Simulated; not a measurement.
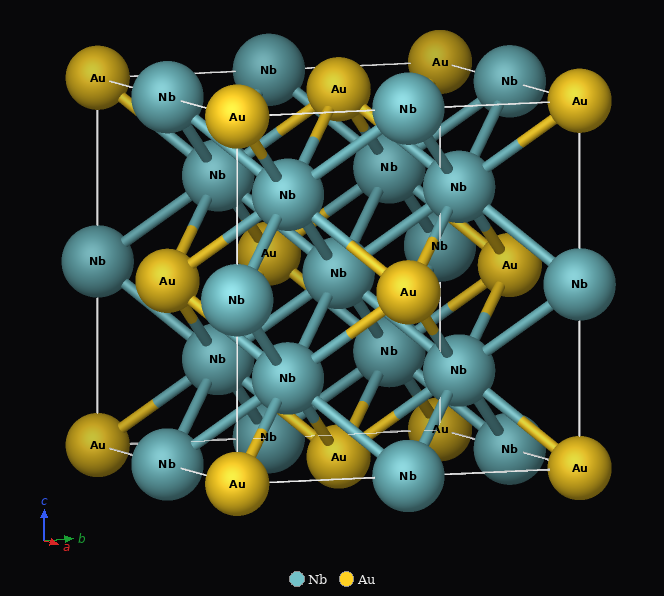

An orthographic ball-and-stick view of the structure, slightly off an axis. Thin lines show the conventional unit cell, with boundary atoms drawn in all their periodic places. Cell: a = 6.60 Å, b = 6.60 Å, c = 6.60 Å, α = 90.00°, β = 90.00°, γ = 90.00°.

The structure was taken from a structure type filled with these elements by a generator (whether the compound takes this form wasn't checked). Earlier steps of the study may have refined or changed the cell and positions. It went into a calculation with the program.

Q: Explain the picture.

A: It has the composition Nb₃Au. Space group Fm-3m (No. 225), lattice face-centred cubic. The prototype is D0₃ (BiF₃ or Fe₃Al type). Content of the cell: 12 Nb, 4 Au (Z = 4). Around each Au lie eight Nb in a cubic arrangement at about 2.9 Å. Nb takes two kinds of site: 8c with four Nb and four Au in a cubic arrangement (about 2.9 Å to Nb, 2.9 Å to Au); 4b with eight Nb in a cubic arrangement at about 2.9 Å. Some metal-metal contacts may not be counted. The bonds build a three-dimensional framework.

Theory: DFT PBE, scalar-relativistic, plane waves, PAW. Numerical settings: plane-wave cutoff 420 eV, k-points about 0.14 Å⁻¹ apart, Gaussian smearing of 0.1 eV, no spin polarisation.

Q: How large a gap does the method give, if there is one?

A: No gap: in this calculation bands cross the Fermi level.

Q: How charged are the atoms, by the Bader scheme?

A: Nb -0.01 to +0.69 e; Au -1.36 e.

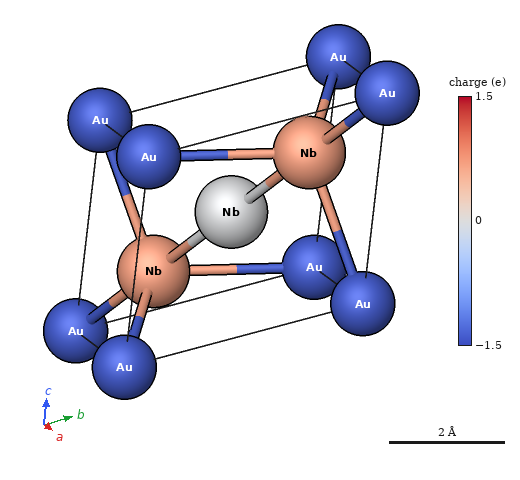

The atoms coloured by those charges. The run's cell of 4 atoms is drawn, so axes and origin can differ from the first picture.

Q: Is the structure relaxed at this level of theory?

A: Yes. All forces vanish to within 0.01 eV/Å. The pressure is 0.0 GPa, close to zero.

Time and hardware: the PBE single point behind this (4 atoms in its input) took 56 s (wall time) on one thread of Arm Neoverse V1, with a peak memory of 0.47 GiB. Command: `dft run input.yaml --threads 1 --pin off --max-ram 2048MiB --backend cpu --events-out ev --progress --plain --runs-dir out`. The host was shared, and the program was a development build.
